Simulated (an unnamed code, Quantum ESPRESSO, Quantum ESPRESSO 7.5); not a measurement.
# H-SnSn-H chair, 1 layer: response to a perpendicular field

Wanted: polarisability and gap of H-SnSn-H chair, 1 layer against a perpendicular field.

Main program and level: Quantum ESPRESSO 7.5; plane-wave DFT, PBE, PseudoDojo norm-conserving pseudopotentials (geometry and cross-check by the unnamed code with PAW datasets; geometry under PBE).

## (1) The starting structure

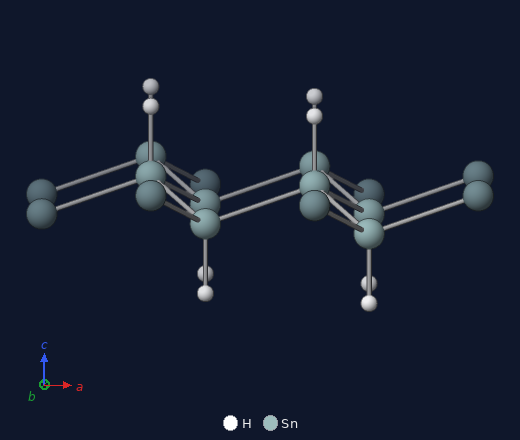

The cell as given, nearly edge on (hydrogen white, tin teal). 2×2×1 cells are drawn. Some periodic images of atoms are drawn too.

The cell holds 4 atoms: 2 H and 2 Sn. Cell: a = 4.587 Å, b = 4.587 Å, c = 21.327 Å, α = 90.0°, β = 90.0°, γ = 120.0°. Vacuum lies along c.

This sheet is a model structure: its symmetry is held, and its stability is not tested here.

## (2) Relaxation with the unnamed code

A relaxation in the unnamed code fixes the structure of this slab for the runs on it.

Contents of input.yaml:

```yaml
crystal:
  lattice:
    - [4.587, 0.0, 0.0]
    - [-2.2935, 3.9724585272, 0.0]
    - [0.0, 0.0, 21.3266666667]
  atoms:
    - { symbol: H, position: [0.6666666667, 0.3333333333, 0.3985620506] }
    - { symbol: Sn, position: [0.6666666667, 0.3333333333, 0.4782744608] }
    - { symbol: Sn, position: [0.3333333333, 0.6666666667, 0.5217255392] }
    - { symbol: H, position: [0.3333333333, 0.6666666667, 0.6014379494] }
kpoints:
  mp_grid: { grid: [6, 6, 1] }
hamiltonian:
  xc: pbe
scf:
  occupations: { method: fermi_dirac, width: 0.05 }
  convergence: { dr2_threshold: 1.0e-08 }
efield:
  axis: 3
  dipole_correction: true
  ramp_position: 0.97
  ramp_width: 0.04
relax:
  f_tol: 0.01
  cell: { fix: [c, alpha, beta] }
output:
  write_potential: true
  write_density: true
  volumetric_format: npy
```

Command:

```bash
> dft run input.yaml --threads 4 --pin off --max-ram 8192MiB --backend cpu --events-out ev --progress --plain --runs-dir out
```

Numbers of over 12 decimals in the logs are rounded to 6 here.

Output:

```text
Warning: relax.cell: scf.convergence.dr2_threshold = 1e-8 eV is looser than the 4e-10 eV advised for a relaxation that steers and ends on the stress (1e-10 eV for each atom of the cell: 4). What an SCF threshold leaves in a stress goes as its square root, and in the free energy as the threshold itself, and one threshold admits the most on a small cell: [figures from the program's tests cut] Set scf.convergence.dr2_threshold to 4e-10 eV or tighter. The threshold is an SCF's pass mark: one that does not reach it within its budget of iterations ends unconverged, or closes short of it on a stop that the run arms, and scf.convergence.dr2_threshold's page says what that costs each kind of run
Engine: dft, aarch64-unknown-linux-gnu
Pseudopotentials: kind: paw
Pseudopotential: H, paw, valence charge 1, recommended cutoff 420 eV (normal), H.paw
Pseudopotential: Sn, paw, valence charge 14, recommended cutoff 420 eV (normal), Sn.paw
Functional definition: PBE
  parameter kappa = 0.804
  parameter beta = 0.066725
  exchange = pbe_x(kappa = kappa, mu = beta*pi^2/3)
  correlation = pbe_c(beta = beta)
Crystal: 4 atoms, lattice volume = 388.607 Å³
Basis set: ecut = 420 eV, 7637 PW (Γ), exchange–correlation on 64×64×288 points (8 copies of the dense FFT grid, shifted against one another)
Bands: 19, of which v1, the nominal top of the filled ones, is band 15 counted from 1 (14 counted from 0)
Symmetry: 6 space group operations
k-points: 7 of 36 (time reversal used)
Non-local potential: H, projectors of the file, l = 0: 2, l = 1: 1
Non-local potential: Sn, projectors of the file, l = 0: 2, l = 1: 2, l = 2: 2, l = 3: 2
PAW form: soft (Blöchl's): semilocal exchange-correlation on the pseudo side does not see the compensation charge
PAW one-centre angular grid: H, 110 points (default); XC on 64 Gauss nodes
PAW one-centre angular grid: Sn, 590 points (default); XC on 64 Gauss nodes
Initial density: superposition of atomic densities (neutral atoms: chi_scale 0, normalization atom), corrected by the library's trained network
Initial wavefunctions: pseudopotential atomic-orbital guess
Functional: x = pbe(κ = 0.804, μ = 0.219515), c = pbe(β = 0.066725)
SCF iter   1: F=—  HF=-12079.275703 eV  |F-HF|=—  |Δ(HF+E_count)|=         —  Δρ=8.21e-4  dr2=5.11e-3  ethr=1.77e-3  p=-0.000 e·Å  D=-3.59e-5 V/Å  ΔV_dip=0.00 eV  dr2_dipole=1.26e-8  V_vac-E_F(+/−)=4.41/4.41 eV  ⟨swp⟩=8.3  Hψ=843  notcnv=0
efield: sawtooth ramp at fractional position 0.9700 (set: `efield.ramp_position`, or a place that a band, a saddle search or an elastic batch's reference lends), width 0.0400; the density the first Hamiltonian is built on has a dipole p = -0.000 e·Å; the dipole correction subtracts the counter field D = -3.59e-5 V/Å, which shifts the + side's vacuum level by +0.00 eV against the − side's; the planar-averaged density in the ramp window peaks in size at 4.3e-6 e/Å³
preconditioner: auto → Resta (q_TF=auto, 1.780 Å⁻¹)  ε∞=1.6  [insulator: Δε(μ)=0.801 eV  Ē_g=7.933 eV  σ=0.050 eV  W_gap=1.00  n_scr=42 (ndim 8)  ℏωp=6.0 eV  f_vac=0.736  D(μ)=0.00/eV (n_scr^D=0)  ε∞_Penn≈1.6  vacuum switching on, ρ_ref=4.6e-3 e/Å³]
SCF iter   2: F=—  HF=-12079.276209 eV  |F-HF|=—  |Δ(HF+E_count)|=   5.06e-4  Δρ=2.81e-4  dr2=6.39e-4  ethr=1.70e-5  p=0.000 e·Å  D=6.57e-6 V/Å  ΔV_dip=-0.00 eV  dr2_dipole=9.83e-9  V_vac-E_F(+/−)=4.32/4.32 eV  ⟨swp⟩=2.1  Hψ=318  notcnv=0
SCF iter   3: F=—  HF=-12079.276430 eV  |F-HF|=—  |Δ(HF+E_count)|=   2.21e-4  Δρ=9.11e-5  dr2=6.21e-5  ethr=2.13e-6  p=-0.000 e·Å  D=-4.26e-5 V/Å  ΔV_dip=0.00 eV  dr2_dipole=5.00e-8  V_vac-E_F(+/−)=4.27/4.27 eV  ⟨swp⟩=3.0  Hψ=254  notcnv=0
SCF iter   4: F=—  HF=-12079.276536 eV  |F-HF|=—  |Δ(HF+E_count)|=   1.06e-4  Δρ=2.51e-5  dr2=4.08e-6  ethr=2.07e-7  p=0.000 e·Å  D=6.31e-5 V/Å  ΔV_dip=-0.00 eV  dr2_dipole=1.29e-7  V_vac-E_F(+/−)=4.24/4.24 eV  ⟨swp⟩=2.1  Hψ=182  notcnv=0
SCF iter   5: F=—  HF=-12079.276584 eV  |F-HF|=—  |Δ(HF+E_count)|=   4.80e-5  Δρ=1.20e-5  dr2=1.96e-6  ethr=1.36e-8  p=-0.000 e·Å  D=-1.02e-4 V/Å  ΔV_dip=0.00 eV  dr2_dipole=3.40e-7  V_vac-E_F(+/−)=4.24/4.24 eV  ⟨swp⟩=3.0  Hψ=249  notcnv=0
SCF iter   6: F=—  HF=-12079.276584 eV  |F-HF|=—  |Δ(HF+E_count)|=   5.67e-8  Δρ=6.66e-6  dr2=8.14e-7  ethr=6.52e-9  p=0.000 e·Å  D=6.94e-5 V/Å  ΔV_dip=-0.00 eV  dr2_dipole=1.56e-7  V_vac-E_F(+/−)=4.24/4.24 eV  ⟨swp⟩=3.0  Hψ=244  notcnv=0
SCF iter   7: F=—  HF=-12079.276584 eV  |F-HF|=—  |Δ(HF+E_count)|=   3.15e-8  Δρ=2.28e-6  dr2=8.75e-8  ethr=2.71e-9  p=0.000 e·Å  D=2.22e-5 V/Å  ΔV_dip=-0.00 eV  dr2_dipole=1.60e-8  V_vac-E_F(+/−)=4.24/4.24 eV  ⟨swp⟩=1.6  Hψ=140  notcnv=0
SCF iter   8: F=-12079.276584 eV  HF=-12079.276584 eV  |F-HF|=3.00e-10  |Δ(HF+E_count)|=   2.05e-8  Δρ=5.27e-7  dr2=2.92e-9  ethr=3.33e-11  p=0.000 e·Å  D=3.59e-6 V/Å  ΔV_dip=-0.00 eV  dr2_dipole=4.64e-10  V_vac-E_F(+/−)=4.24/4.24 eV  ⟨swp⟩=7.7  Hψ=854  notcnv=0
SCF 1 converged in 8 iterations: F = -12079.276584 eV  dr2 = 2.92e-9
  greatest PAW one-centre occupation: 0.990 electrons in one spin orbital (limit 2), on the Sn atom at site 1 (counted from 0), in its partial waves of l = 2
relax step   1: F+E_penalty+E_count = -12079.27658398 eV  Δ(F+E_penalty+E_count) = +0.000e0 eV  max|allowed force component| = 5.594e-1 eV/Å  Δτ_max = 0.0000 Å  P = +0.459 GPa  Ω = 388.607 Å³  fix = [c, alpha, beta]  reactions: c +0.519 GPa  (8 SCF iters, accepted)
Crystal: 4 atoms, lattice volume = 405.467 Å³
Basis set: ecut = 420 eV, 7937 PW (Γ), exchange–correlation on 64×64×288 points (8 copies of the dense FFT grid, shifted against one another)
Initial density: handed on by an earlier stage of this run
Initial wavefunctions: those handed on with the density
iter 1 solved again at ethr=1.96e-4 eV; its pass at ethr=3.10e-3 eV (dr2=5.88e-2 eV) is discarded
SCF iter   1: F=—  HF=-12079.285973 eV  |F-HF|=—  |Δ(HF+E_count)|=         —  Δρ=4.47e-3  dr2=5.88e-2  ethr=1.96e-4  p=0.000 e·Å  D=4.09e-6 V/Å  ΔV_dip=-0.00 eV  dr2_dipole=5.17e-10  V_vac-E_F(+/−)=4.71/4.71 eV  ⟨swp⟩=1.9  Hψ=970  notcnv=0
efield: sawtooth ramp at fractional position 0.9700 (set: `efield.ramp_position`, or a place that a band, a saddle search or an elastic batch's reference lends), width 0.0400; the density the first Hamiltonian is built on has a dipole p = 0.000 e·Å; the dipole correction subtracts the counter field D = 4.09e-6 V/Å, which shifts the + side's vacuum level by -0.00 eV against the − side's; the planar-averaged density in the ramp window peaks in size at 8.7e-7 e/Å³
[...]
SCF iter   7: F=—  HF=-12079.319355 eV  |F-HF|=—  |Δ(HF+E_count)|=   2.26e-8  Δρ=1.69e-6  dr2=6.31e-8  ethr=3.33e-11  p=-0.000 e·Å  D=-1.99e-5 V/Å  ΔV_dip=0.00 eV  dr2_dipole=1.28e-8  V_vac-E_F(+/−)=4.62/4.62 eV  ⟨swp⟩=9.6  Hψ=857  notcnv=0
SCF iter   8: F=-12079.319355 eV  HF=-12079.319355 eV  |F-HF|=1.37e-9  |Δ(HF+E_count)|=   1.07e-8  Δρ=4.46e-7  dr2=2.24e-9  ethr=3.33e-11  p=-0.000 e·Å  D=-3.35e-6 V/Å  ΔV_dip=0.00 eV  dr2_dipole=3.69e-10  V_vac-E_F(+/−)=4.62/4.62 eV  ⟨swp⟩=7.6  Hψ=794  notcnv=0
SCF 3 converged in 8 iterations: F = -12079.319355 eV  dr2 = 2.24e-9
relax step   3: F+E_penalty+E_count = -12079.31935467 eV  Δ(F+E_penalty+E_count) = -4.277e-2 eV  max|allowed force component| = 7.778e-2 eV/Å  Δτ_max = 0.0417 Å  P = +0.137 GPa  Ω = 400.836 Å³  energy of the carried Pulay correction = -1.138e-3 eV  fix = [c, alpha, beta]  reactions: c -0.058 GPa  (8 SCF iters, accepted)
[...]
relax step   4: F+E_penalty+E_count = -12079.32500691 eV  Δ(F+E_penalty+E_count) = -5.652e-3 eV  max|allowed force component| = 4.341e-2 eV/Å  Δτ_max = 0.0105 Å  P = +0.026 GPa  Ω = 408.430 Å³  energy of the carried Pulay correction = -1.828e-3 eV  fix = [c, alpha, beta]  reactions: c -0.027 GPa  (6 SCF iters, accepted)
[...]
relax step   5: F+E_penalty+E_count = -12079.32519502 eV  Δ(F+E_penalty+E_count) = -1.881e-4 eV  max|allowed force component| = 1.561e-3 eV/Å  Δτ_max = 0.0020 Å  P = -0.001 GPa  Ω = 410.456 Å³  energy of the carried Pulay correction = -2.009e-3 eV  fix = [c, alpha, beta]  reactions: c -0.000 GPa  (6 SCF iters, accepted)
Initial wavefunctions: pseudopotential atomic-orbital guess (no wavefunctions were taken with the density)
iter 1 solved again at ethr=1.79e-7 eV; its pass at ethr=3.10e-3 eV (dr2=5.38e-5 eV) is discarded
SCF iter   1: F=—  HF=-12079.325904 eV  |F-HF|=—  |Δ(HF+E_count)|=         —  Δρ=7.88e-5  dr2=1.69e-6  ethr=1.79e-7  p=-0.000 e·Å  D=-1.68e-6 V/Å  ΔV_dip=0.00 eV  dr2_dipole=1.26e-10  V_vac-E_F(+/−)=4.76/4.76 eV  ⟨swp⟩=3.9  Hψ=1241  notcnv=0
efield: sawtooth ramp at fractional position 0.9700 (set: `efield.ramp_position`, or a place that a band, a saddle search or an elastic batch's reference lends), width 0.0400; the density the first Hamiltonian is built on has a dipole p = -0.000 e·Å; the dipole correction subtracts the counter field D = -1.68e-6 V/Å, which shifts the + side's vacuum level by +0.00 eV against the − side's; the planar-averaged density in the ramp window peaks in size at 4.0e-7 e/Å³
preconditioner: auto → Resta (q_TF=auto, 1.764 Å⁻¹)  ε∞=1.6  [insulator: Δε(μ)=0.432 eV  Ē_g=7.759 eV  σ=0.050 eV  W_gap=0.97  n_scr=40 (ndim 8)  ℏωp=5.8 eV  f_vac=0.739  D(μ)=0.04/eV (n_scr^D=0)  ε∞_Penn≈1.6  vacuum switching on, ρ_ref=4.4e-3 e/Å³]
SCF iter   2: F=—  HF=-12079.326969 eV  |F-HF|=—  |Δ(HF+E_count)|=   1.07e-3  Δρ=3.94e-5  dr2=3.98e-7  ethr=5.63e-9  p=0.000 e·Å  D=1.86e-6 V/Å  ΔV_dip=-0.00 eV  dr2_dipole=7.93e-11  V_vac-E_F(+/−)=4.76/4.76 eV  ⟨swp⟩=3.4  Hψ=265  notcnv=0
SCF iter   3: F=—  HF=-12079.327478 eV  |F-HF|=—  |Δ(HF+E_count)|=   5.09e-4  Δρ=6.03e-6  dr2=2.12e-8  ethr=1.33e-9  p=-0.000 e·Å  D=-4.80e-6 V/Å  ΔV_dip=0.00 eV  dr2_dipole=7.94e-10  V_vac-E_F(+/−)=4.76/4.76 eV  ⟨swp⟩=2.9  Hψ=183  notcnv=0
SCF iter   4: F=-12079.327502 eV  HF=-12079.327502 eV  |F-HF|=7.44e-9  |Δ(HF+E_count)|=   2.39e-5  Δρ=7.09e-7  dr2=6.56e-9  ethr=3.33e-11  p=0.000 e·Å  D=6.26e-6 V/Å  ΔV_dip=-0.00 eV  dr2_dipole=1.14e-9  V_vac-E_F(+/−)=4.76/4.76 eV  ⟨swp⟩=13.9  Hψ=1058  notcnv=0
SCF 6 converged in 4 iterations: F = -12079.327502 eV  dr2 = 6.56e-9
relax step   6: F+E_penalty+E_count = -12079.32750168 eV  Δ(F+E_penalty+E_count) = -2.307e-3 eV  max|allowed force component| = 1.110e-3 eV/Å  Δτ_max = 0.0000 Å  P = +0.001 GPa  Ω = 410.456 Å³  fix = [c, alpha, beta]  reactions: c -0.002 GPa  stress off target by 2.41e-3 GPa on what of the cell is left free  SCF on the basis re-selected at this cell (its energy is not comparable with the rows above)  (4 SCF iters)
basis re-selected at this cell: Δ(F+E_penalty+E_count) = -2.307e-3 eV, ΔP = +0.002 GPa vs the last step (what re-selecting the basis moved, of the pressure what is left beyond the Pulay correction that the steps carried, after the strain that the cell walked since its last selection, with what the two solves' SCF thresholds leave and, on support functions, any second-order correction that the steps lacked; it is no m [...]
WARN: The output density's exchange-correlation potential varies sharply where the density is thin. Do not read a vacuum level from v_tot or v_xc, or from such a field of the output density. On a cell that repeats whose density bears no net charge and no dipole along the vacuum's axis use v_es (v_loc + v_h of the components); under efield.dipole_correction with no amplitude use v_es + v_field, which holds any externa [...]
SCF converged after 4 iterations
Free energy (F): -12079.327502 eV
Harris-Foulkes:  -12079.327502 eV  (|F-HF|=7.44e-9)
Internal energy: -12079.326954 eV  (E = F + TS)
E sigma→0 (E₀):  -12079.327228 eV
Entropy (-TS):   -0.000548 eV (-0.137 meV/atom)
Fermi energy:    -2.616325 eV
Dipole field:    D = -0.000025 V/Å  (p = -0.000058 e·Å, saw-weighted, corrected)
Work function:   Φ+ = 4.7570 eV   Φ− = 4.7565 eV
Levels:          The Fermi level and band energies are counted from a zero that moves with the ramp; work functions are not
--- Per-component energies (eV) ---
  E_band       = -542.934379
  E_kinetic    = 399.237407
  E_local      = -13569.750193  (includes V_loc(G=0)·N_el)
  E_nonlocal   = -60.564935
  E_hartree    = 6810.015059
  E_xc         = -779.708735
  E_vxc        = -211.257263  (∫ρ·V_xc dr)
  E_paw        = -8279.047814  (= ΣΔE_a)
  E_vpaw       = -720.629900  (= ΣTr[D̂ρ^β])
  E_aug_tail   = -0.002270  (compensation charges beyond the density's cutoff)
  E_efield     = 0.000000  (sawtooth field / dipole correction)
  E_vefield    = 0.000163  (∫n·V_field dr)
  E_ewald      = 3400.494528
  E_smearing   = -0.000548  (= −TS)
  E_closure    = -0.000000  (closes the sum)
  Σ components = -12079.327502   (vs F -12079.327502, Δ=0.00e0)
--- Forces (eV/Å), atoms counted from 1 ---
  atom   1  H     -0.00000000    -0.00000000     0.00111623
  atom   2  Sn     0.00000000    -0.00000000     0.00088470
  atom   3  Sn     0.00000000     0.00000000    -0.00088371
  atom   4  H     -0.00000000     0.00000000    -0.00109430
  max |Σ_I F_I| component: 2.29e-5 eV/Å
--- Stress (GPa, compression-positive) ---
        0.002414       0.000000      -0.000000
        0.000000       0.002414      -0.000000
       -0.000000      -0.000000      -0.002118
  P = ⅓ Tr σ = 0.0009 GPa (0.009 kbar)
--- Band table (eV; the first three rows and the last of 7) ---
  k-point 0: bands = [... 11 lower, -8.1311, -4.9914, -2.8501, -2.8501, -2.4177, 0.5819, 0.5819, 0.7465]
  k-point 1: bands = [... 11 lower, -8.2358, -5.0384, -4.5038, -3.2476, -1.0733, 0.6279, 0.8759, 1.3040]
  k-point 2: bands = [... 11 lower, -8.7739, -5.5790, -5.1458, -3.8116, -1.1424, 0.8565, 1.2670, 2.4234]
  k-point 6: bands = [... 11 lower, -10.0085, -5.4245, -5.4244, -5.2445, 1.0347, 1.0347, 1.1917, 2.4820]
--- Relaxed structure (5 steps of the walk, 4 accepted, 1 SCFs on fresh bases) ---
  F+E_penalty+E_count = -12079.32750168 eV   max|allowed force component| = 1.110e-3 eV/Å   (the final SCF, on the basis selected at the relaxed cell)
  cell:  # Å, volume = 410.4557 Å³
    - [4.714182, 9.413355727037759e-18, 0]
    - [-2.357091, 4.082601, 0]
    - [0, 0, 21.3266666667]
  atoms:
    - { symbol: H, position: [0.666667, 0.333333, 0.399246] }
    - { symbol: Sn, position: [0.666667, 0.333333, 0.480695] }
    - { symbol: Sn, position: [0.333333, 0.666667, 0.519305] }
    - { symbol: H, position: [0.333333, 0.666667, 0.600754] }
```

The job ended after 14 s (4 threads of Arm Neoverse V1, shared host; peak memory 0.6 GiB).

Relaxation path:

| step | energy less that of the first step (eV) | largest force component (eV/Å) | pressure (GPa) | volume (Å³) |
| --- | --- | --- | --- | --- |
| 1 | 0.0000 | 0.5594 | 0.46 | 388.61 |
| 2 | 0.0073 | 0.6754 | 0.34 | 405.47 |
| 3 | -0.0428 | 0.0778 | 0.14 | 400.84 |
| 4 | -0.0484 | 0.0434 | 0.03 | 408.43 |
| 5 | -0.0486 | 0.0016 | 0.00 | 410.46 |
| 6* | -0.0509 | 0.0011 | 0.00 | 410.46 |

Relaxation steps marked * repeat the geometry before them on a plane-wave basis chosen anew for their cell, so energy and pressure can jump there. Relaxation step 2 was tried and not accepted.

Forces are held to the 6 operations that the run works with; a distortion that breaks them can't arise in this run.

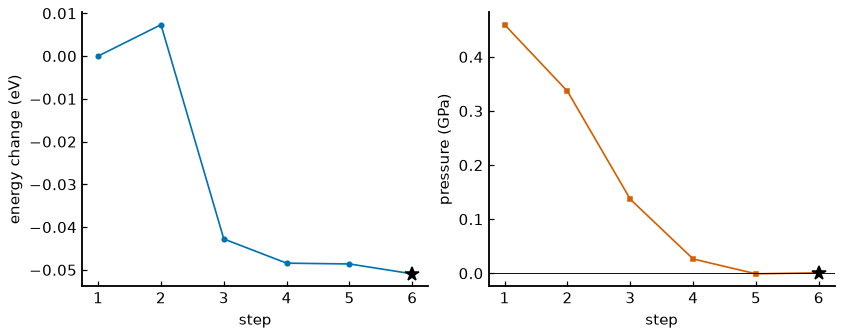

Energy and pressure along the relaxation. Stars mark steps on a basis chosen anew.

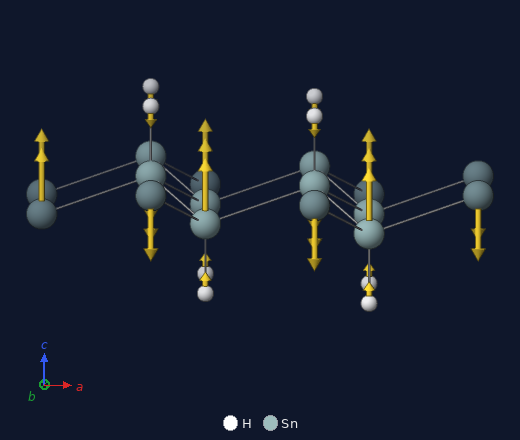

Displacements in the relaxation, exaggerated, measured against the changing cell; the longest in the cell stands for 0.05 Å. 2×2×1 cells are drawn. Some periodic images of atoms are drawn too.

| cell as run | before | after | change |
| --- | --- | --- | --- |
| a (Å) | 4.587 | 4.714 | +2.8 % |
| b (Å) | 4.587 | 4.714 | +2.8 % |

The atoms that moved most (Å, along periodic axes as changes of fractional coordinates times the final cell, across vacuum about the mean position):

| atom | dx | dy | dz | length |
| --- | --- | --- | --- | --- |
| Sn2 | 0.000 | 0.000 | 0.052 | 0.052 |
| Sn3 | 0.000 | 0.000 | -0.052 | 0.052 |
| H4 | 0.000 | 0.000 | -0.015 | 0.015 |
| H1 | 0.000 | 0.000 | 0.015 | 0.015 |

The relaxed structure:

```xyz
4
Lattice="4.7142 0.0000 0.0000 -2.3571 4.0826 0.0000 0.0000 0.0000 21.3267" Properties=species:S:1:pos:R:3
H     2.3571    1.3609    8.5146
Sn    2.3571    1.3609   10.2516
Sn    0.0000    2.7217   11.0750
H     0.0000    2.7217   12.8121
```

This step gave:

```
free energy                                                      : -12079.3275 eV
energy at zero smearing                                          : -12079.3272 eV
smearing term TS                                                 : 5.48e-4 eV
Fermi energy                                                     : -2.616 eV
gap by band count                                                : 0.4324 eV
symmetry operations                                              : 6
dipole along the normal                                          : -5.78e-5 e·Å
vacuum level at the upper face over a Fermi level inside the gap : 4.757 eV
vacuum level at the lower face over a Fermi level inside the gap : 4.757 eV
```

(Part 1 of 5 ends here.)

[Logs are printed without paths, hosts, clocks, repeated set-up lines and the standing remarks that a program may print on its own settings, such as how far it seeks lower states.]

[Hosts, paths, dates, database ids (printed as entryN), source tags and the programs' standing remarks are cut or masked in the printed files.]

[Maps of the electrostatic potential energy from the unnamed code leave out the sawtooth potential of an applied field or a dipole correction, so their vacuum need not be flat; planar profiles and work functions include it.]
